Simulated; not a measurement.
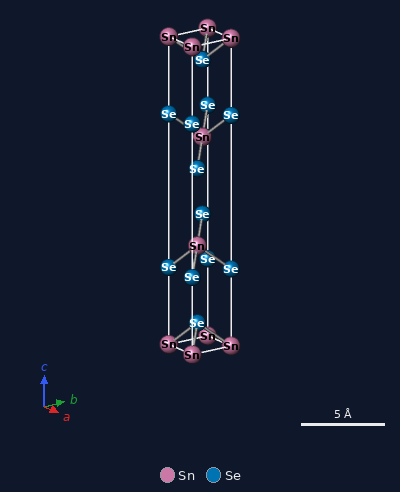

Figure 1. The structure as given in the input (ball-and-stick view of the cell 3 times as large as that of the calculation, set on its symmetry axes, seen slightly off an axis). An atom can appear more than once, as a periodic image. Near neighbours in the periodic cell (some may lie outside the picture): Sn has 6 Se at 2.71 Å; Se has 3 Sn at 2.71 Å.

# Run report: SnSe₂, band-structure calculation

- system: SnSe₂ (R-3m, 3 atoms in the cell)
- method: DFT, r2SCAN, plane waves, PAW, no spin polarisation

The structure was built on a prototype by a generator. The geometry comes from this level: r2scan-rvv10.

## The input
```yaml
crystal:
  lattice:
    - [1.9122916093, 1.1040620754, 6.335094054]
    - [-1.9122916093, 1.1040620754, 6.335094054]
    - [0.0, -2.2081241508, 6.335094054]
  atoms:
    - { symbol: Sn, position: [0.0, 0.0, 0.0] }
    - { symbol: Se, position: [0.2505568941, 0.2505568941, 0.2505568941] }
    - { symbol: Se, position: [0.7494431059, 0.7494431059, 0.7494431059] }
kpoints:
  mp_grid: { grid: [8, 8, 8] }
  band_path:
    path:
      - [0.0, 0.0, 0.0]
      - [0.5, 0.5, 0.5]
      - [0.8130849856, 0.1869150144, 0.5]
      - [0.5, -0.1869150144, 0.1869150144]
      - [0.5, 0.0, 0.0]
      - [0.3434575072, -0.3434575072, 0.0]
      - [0.6565424928, 0.0, 0.3434575072]
      - [0.5, 0.0, 0.5]
      - [0.0, 0.153646, -0.153646]
      - [0.0, 0.5, 0.5]
    npoints: 1
hamiltonian:
  xc: r2scan
scf:
  occupations: { method: fixed }
  n_extra_bands: 4
output:
  forces: true
  stress: true
  eigenvalues: true
```

Machine: 2 threads of Intel Xeon @ 2.50GHz (Skylake/Cascade Lake), 32 GiB of memory available, shared host.

Run as:
```bash
dft run input.yaml --threads 2 --pin off --max-ram 2211MiB --backend cpu --events-out ev --progress --plain --runs-dir out
```

## The program's output
```
basis.fft_grid_basis auto: the FFT boxes are laid along the combinations [[1, 0, -1], [0, 1, -1], [0, 0, 1]] of the cell's own vectors, 3.825, 3.825 and 6.709 Å long. The dense box has 30×30×50 points. Along the cell's own vectors, as sized, it would have 50×50×50, 2.78 times as many. Of the 12 symmetry operations that the crystal satisfies within crystal.symmetry.tolerance (time reversal apart; of a slab, those that keep its plane) the dense box along the cell's own vectors carries 12, and the one as laid loses 8 of those. basis.fft_grid_basis: typed keeps the cell's own vectors: state it where this run's energies or levels are differenced outside the engine with another run's, or held beside a run that keeps those vectors.
scf.n_extra_bands = 4 over 23 filled bands (N_el = 46.0): the run solves 27 bands
Engine: dft, x86_64-unknown-linux-gnu
Pseudopotentials: kind: paw
Pseudopotential: Sn, paw, valence charge 14, recommended cutoff 500 eV (meta_gga), Sn.paw
Pseudopotential: Se, paw, valence charge 16, recommended cutoff 500 eV (meta_gga), Se.paw
Functional definition: r2SCAN
  parameter k0 = 0.174
  parameter k1 = 0.065
  parameter a1 = 4.9479
  exchange = r2scan_x(k0 = k0, k1 = k1, a1 = a1)
  correlation = r2scan_c
Crystal: 3 atoms, lattice volume = 80.251 Å³
Basis set: ecut = 500 eV, 2015 PW (Γ), FFT grids on a1−a3, a2−a3, a3, exchange–correlation on 120×120×200 points (64 copies of the dense FFT grid, shifted against one another)
Bands: 27, of which v1, the nominal top of the filled ones, is band 23 counted from 1 (22 counted from 0)
Symmetry: 12 space group operations
Space group: R-3m (ITA 166), of the structure as read, at distance tolerance 4.3e-5 Å
k-points: 65 of 512
Non-local potential: Sn, projectors of the file, l = 0: 2, l = 1: 2, l = 2: 2, l = 3: 2
Non-local potential: Se, projectors of the file, l = 0: 2, l = 1: 2, l = 2: 3, l = 3: 1
PAW form: soft (Blöchl's): semilocal exchange-correlation on the pseudo side does not see the compensation charge
PAW frozen core: Sn, regenerated for the run's functional (the file was generated under x = pbe(κ = 0.804, μ = 0.2195149727645171), c = pbe(β = 0.06672455060314922))
PAW frozen core: Se, regenerated for the run's functional (the file was generated under x = pbe(κ = 0.804, μ = 0.2195149727645171), c = pbe(β = 0.06672455060314922))
PAW one-centre angular grid: Sn, 590 points (default); XC on 249 of its mesh's 2787 points in the sphere
PAW one-centre angular grid: Se, 590 points (default); XC on 160 Gauss nodes
Initial density: superposition of atomic densities (neutral atoms: chi_scale 0, normalization atom), corrected by the library's trained network
Initial wavefunctions: pseudopotential atomic-orbital guess
Functional: x = r2scan, c = r2scan; τ floored in thin density (d = 2e-4 eV/Å³)
SCF iter   1: F=—  HF=-16996.133846 eV  |F-HF|=—  |Δ(HF+E_count)|=         —  Δρ=6.30e-3  dr2=4.73e-2  dr2_τ=7.08e-3  ethr=1.77e-3  ⟨swp⟩=5.0  Hψ=6443  notcnv=0  defer=128
preconditioner: auto → Resta (q_TF=auto, 2.487 Å⁻¹)  ε∞=2.7  [insulator: Δε(μ)=0.634 eV  Ē_g=16.359 eV  n_scr=22 (ndim 8)  ℏωp=21.1 eV  f_vac=0.097  ε∞_Penn≈2.7]
SCF iter   2: F=—  HF=-16996.149381 eV  |F-HF|=—  |Δ(HF+E_count)|=   1.55e-2  Δρ=2.97e-3  dr2=5.14e-3  dr2_τ=1.96e-4  ethr=1.03e-4  ⟨swp⟩=3.0  Hψ=3679  notcnv=0  defer=130
SCF iter   3: F=—  HF=-16996.149778 eV  |F-HF|=—  |Δ(HF+E_count)|=   3.97e-4  Δρ=1.11e-3  dr2=6.85e-4  dr2_τ=1.35e-5  ethr=1.12e-5  ⟨swp⟩=2.9  Hψ=3069  notcnv=0  defer=130
SCF iter   4: F=—  HF=-16996.149861 eV  |F-HF|=—  |Δ(HF+E_count)|=   8.30e-5  Δρ=2.13e-4  dr2=2.16e-5  dr2_τ=8.31e-7  ethr=1.49e-6  ⟨swp⟩=2.0  Hψ=2402  notcnv=0  defer=130
SCF iter   5: F=—  HF=-16996.149870 eV  |F-HF|=—  |Δ(HF+E_count)|=   9.03e-6  Δρ=6.05e-5  dr2=2.00e-6  dr2_τ=5.13e-8  ethr=4.69e-8  ⟨swp⟩=2.0  Hψ=3106  notcnv=0  defer=1
SCF iter   6: F=-16996.149871 eV  HF=-16996.149871 eV  |F-HF|=2.90e-8  |Δ(HF+E_count)|=   1.43e-6  Δρ=7.62e-6  dr2=5.36e-8  dr2_τ=6.05e-10  ethr=2.17e-10  ⟨swp⟩=6.1  Hψ=9278  notcnv=0
SCF 1 converged in 6 iterations: F = -16996.149871 eV  dr2 = 5.36e-8
  greatest PAW one-centre occupation: 1.000 electrons in one spin orbital (limit 2), on the Se atom at site 2 (counted from 0), in its partial waves of l = 2
```

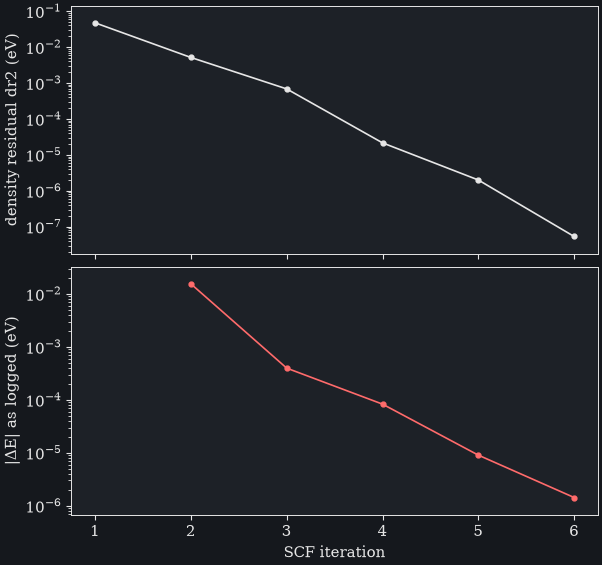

Figure 2. Convergence of the self-consistent field: density residual dr2 and size of the energy change against the SCF iteration. The residual falls at every step.

```
NSCF: frozen V_eff on 10 k-points
SCF converged after 6 iterations
Free energy (F): -16996.149871 eV
Harris-Foulkes:  -16996.149871 eV  (|F-HF|=2.90e-8)
Internal energy: -16996.149871 eV  (E = F + TS)
E sigma→0 (E₀):  -16996.149871 eV
Fermi energy:    7.263366 eV
--- Per-component energies (eV) ---
  E_band       = -918.248935
  E_kinetic    = 424.743978
  E_local      = -6238.707397  (includes V_loc(G=0)·N_el)
  E_nonlocal   = -1222.022595
  E_hartree    = 3186.835616
  E_xc         = -569.617944
  E_vxc        = -313.801985  (∫ρ·V_xc dr)
  E_paw        = -8014.991810  (= ΣΔE_a)
  E_vpaw       = 41.160754  (= ΣTr[D̂ρ^β])
  E_aug_tail   = -0.000420  (compensation charges beyond the density's cutoff)
  E_vtau       = 16.713129  (kinetic-family band-sum trace: ∫τ·v_τ [+ j·A + Jᵃ·Aᵃ] dr)
  E_ewald      = -4559.595079
  E_core_change = -2.794221  (= ΣΔE_core)
  E_smearing   = -0.000000  (= −TS)
  E_closure    = 0.000000  (closes the sum)
  Σ components = -16996.149871   (vs F -16996.149871, Δ=0.00e0)
--- Forces (eV/Å), atoms counted from 1 ---
  atom   1  Sn    -0.00000000     0.00000000     0.00000000
  atom   2  Se     0.00000000     0.00000000     0.02749873
  atom   3  Se     0.00000000    -0.00000000    -0.02749873
  max |Σ_I F_I| component: 6.94e-18 eV/Å
--- Stress (GPa, compression-positive) ---
        0.914057       0.000000       0.000000
        0.000000       0.914057       0.000000
        0.000000      -0.000000       0.879355
  P = ⅓ Tr σ = 0.9025 GPa (9.025 kbar)
--- Band table (eV; the first three rows and the last of 65) ---
  k-point 0: bands = ["-40.2368", "-40.2368", "-40.2368", "-40.2368", "-40.2065", "-40.2065", "-40.2059", "-40.2059", "-40.1932", "-40.1930", "-14.6750", "-14.6750", "-14.6314", "-14.6214", "-14.6214", "-6.9798", "-5.3266", "1.1785", "6.7002", "6.7002", "6.9822", "6.9822", "7.0393", "8.7133", "10.8027", "12.1607", "12.1607"]
  k-point 1: bands = ["-40.2368", "-40.2368", "-40.2368", "-40.2367", "-40.2064", "-40.2064", "-40.2060", "-40.2059", "-40.1932", "-40.1929", "-14.6822", "-14.6694", "-14.6279", "-14.6245", "-14.6208", "-6.8203", "-5.2270", "1.2211", "5.3568", "6.1725", "6.2322", "7.0293", "7.0631", "9.6208", "11.4204", "12.1924", "12.5649"]
  k-point 2: bands = ["-40.2368", "-40.2368", "-40.2365", "-40.2365", "-40.2064", "-40.2064", "-40.2061", "-40.2060", "-40.1930", "-40.1929", "-14.7022", "-14.6588", "-14.6344", "-14.6164", "-14.6145", "-6.3673", "-4.9928", "1.1143", "3.8614", "4.9233", "5.5615", "6.7691", "6.9212", "9.5230", "11.9343", "13.3236", "13.4604"]
  k-point 64: bands = ["-40.2369", "-40.2369", "-40.2368", "-40.2368", "-40.2063", "-40.2063", "-40.2061", "-40.2061", "-40.1931", "-40.1931", "-14.6750", "-14.6750", "-14.6313", "-14.6214", "-14.6214", "-6.8265", "-5.6156", "1.9820", "5.2384", "6.5708", "6.5708", "7.1129", "7.1129", "10.0581", "10.8343", "12.2403", "12.2403"]
```

## File bands.tsv
```
# k_distance	band_0	band_1	band_2	band_3	band_4	band_5	band_6	band_7	band_8	band_9	band_10	band_11	band_12	band_13	band_14	band_15	band_16	band_17	band_18	band_19	band_20	band_21	band_22	band_23	band_24	band_25	band_26
# fermi_ev = 7.263366
# lock_threshold_ev = 1e-6
# [0, 0, 0] at k_distance = 0.000000
# [0.5, 0.5, 0.5] at k_distance = 0.495903
# [0.8130849856, 0.1869150144, 0.5] at k_distance = 1.524601
# [0.5, -0.1869150144, 0.1869150144] at k_distance = 1.874710
# [0.5, 0, 0] at k_distance = 2.488854
# [0.3434575072, -0.3434575072, 0] at k_distance = 3.077520
# [0.6565424928, 0, 0.3434575072] at k_distance = 3.413106
# [0.5, 0, 0.5] at k_distance = 3.927455
# [0, 0.153646, -0.153646] at k_distance = 5.374229
# [0, 0.5, 0.5] at k_distance = 6.498416
# levels_relative_to = fermi_ev
# free_energy_ev = -16996.149871
# largest_residual_norms_ev = 3.898e-4 5.779e-4 3.868e-4 4.451e-4 4.060e-4 3.845e-4 4.111e-4 6.203e-4 4.800e-4 3.669e-4 7.568e-4 7.838e-4 6.855e-4 6.919e-4 7.179e-4 8.834e-4 5.963e-4 1.737e-3 1.377e-3 2.051e-3 1.633e-3 1.209e-3 1.504e-3 1.082e-3 1.156e-3 1.439e-3 2.266e-3
0.000000	-47.500215	-47.500215	-47.500204	-47.500204	-47.469818	-47.469818	-47.469267	-47.469267	-47.456581	-47.456351	-21.938339	-21.938339	-21.894803	-21.884756	-21.884756	-14.243158	-12.590011	-6.084858	-0.563209	-0.563209	-0.281180	-0.281180	-0.224064	1.449888	3.539314	4.897303	4.897303
0.495903	-47.500231	-47.500231	-47.500187	-47.500187	-47.469644	-47.469644	-47.469441	-47.469441	-47.456500	-47.456432	-21.938327	-21.938327	-21.894714	-21.884752	-21.884752	-14.089819	-12.878966	-5.281394	-2.024972	-0.692546	-0.692546	-0.150506	-0.150506	2.794768	3.570904	4.976914	4.976914
1.524601	-47.499910	-47.499838	-47.499749	-47.499749	-47.469926	-47.469816	-47.469549	-47.469415	-47.456086	-47.456082	-21.963160	-21.950939	-21.887378	-21.881611	-21.863277	-12.222164	-12.114009	-7.356737	-4.124276	-3.753193	-3.266954	-1.011385	-0.881317	2.068386	4.987490	6.370650	7.297401
1.874710	-47.499910	-47.499838	-47.499749	-47.499749	-47.469926	-47.469816	-47.469549	-47.469415	-47.456086	-47.456082	-21.963160	-21.950939	-21.887378	-21.881611	-21.863277	-12.222164	-12.114009	-7.356737	-4.124276	-3.753193	-3.266954	-1.011385	-0.881317	2.068386	4.987490	6.370650	7.297401
2.488854	-47.500197	-47.500127	-47.499566	-47.499527	-47.469808	-47.469657	-47.469632	-47.469546	-47.456133	-47.456120	-21.996379	-21.915872	-21.907484	-21.864665	-21.860557	-12.532172	-12.176601	-7.148656	-4.504418	-2.635263	-2.374968	-1.414427	-0.623594	1.415002	4.400720	6.583608	6.743933
3.077520	-47.499897	-47.499805	-47.499786	-47.499752	-47.469923	-47.469813	-47.469555	-47.469418	-47.456087	-47.456079	-21.960416	-21.953864	-21.886001	-21.882655	-21.863470	-12.195747	-12.124929	-7.359925	-3.966634	-3.922444	-3.315106	-1.045459	-0.892992	2.112368	5.300362	6.067520	7.345159
3.413106	-47.499897	-47.499805	-47.499786	-47.499752	-47.469923	-47.469813	-47.469555	-47.469418	-47.456087	-47.456079	-21.960416	-21.953864	-21.886001	-21.882655	-21.863470	-12.195747	-12.124929	-7.359925	-3.966634	-3.922444	-3.315106	-1.045459	-0.892992	2.112368	5.300362	6.067520	7.345159
3.927455	-47.500224	-47.500101	-47.499552	-47.499541	-47.469922	-47.469855	-47.469554	-47.469324	-47.456156	-47.456085	-21.996373	-21.915843	-21.907471	-21.864663	-21.860519	-12.606174	-12.065667	-7.294505	-4.799653	-2.520816	-2.242667	-0.298329	-0.229911	0.593620	4.252337	5.572172	5.860039
5.374229	-47.500182	-47.500127	-47.499876	-47.499867	-47.469814	-47.469751	-47.469530	-47.469336	-47.456358	-47.456198	-21.963659	-21.926281	-21.895257	-21.885495	-21.872740	-13.565097	-12.200045	-6.184008	-3.243801	-3.073332	-1.451571	-1.171945	0.017787	2.663348	5.230253	5.243534	6.373353
6.498416	-47.500224	-47.500101	-47.499552	-47.499541	-47.469922	-47.469855	-47.469554	-47.469324	-47.456156	-47.456085	-21.996373	-21.915843	-21.907471	-21.864663	-21.860519	-12.606174	-12.065667	-7.294505	-4.799653	-2.520816	-2.242667	-0.298329	-0.229911	0.593620	4.252337	5.572172	5.860039
```

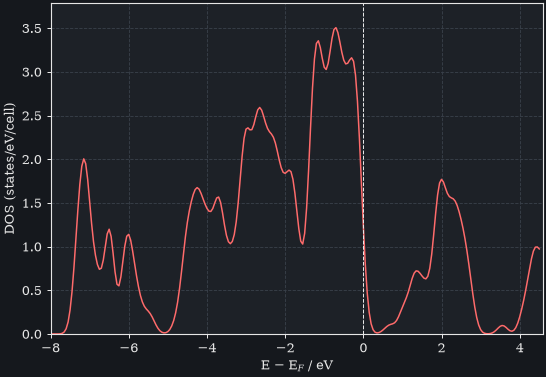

Figure 3. Density of states (the curve is built from the levels of the k mesh with Gaussians 0.3 eV wide, which also blur the band edges), with energies from the Fermi level. Small ripples come from the finite k-point mesh.

## Key numbers

| quantity | value |
| --- | --- |
| outcome | converged |
| space group (tolerance 0.01 Å) | R-3m (166) |
| electrons treated | 46 |
| free energy | −16996.1499 eV |
| Fermi energy | 7.263 eV |
| gap on the k-point mesh | 0.59 eV |
| pressure | 0.90 GPa |
| largest force (length of the vector) | 0.027 eV/Å |
| wall time | 8.9 s (CPU time 17 s) |
| peak memory | 0.69 GiB |
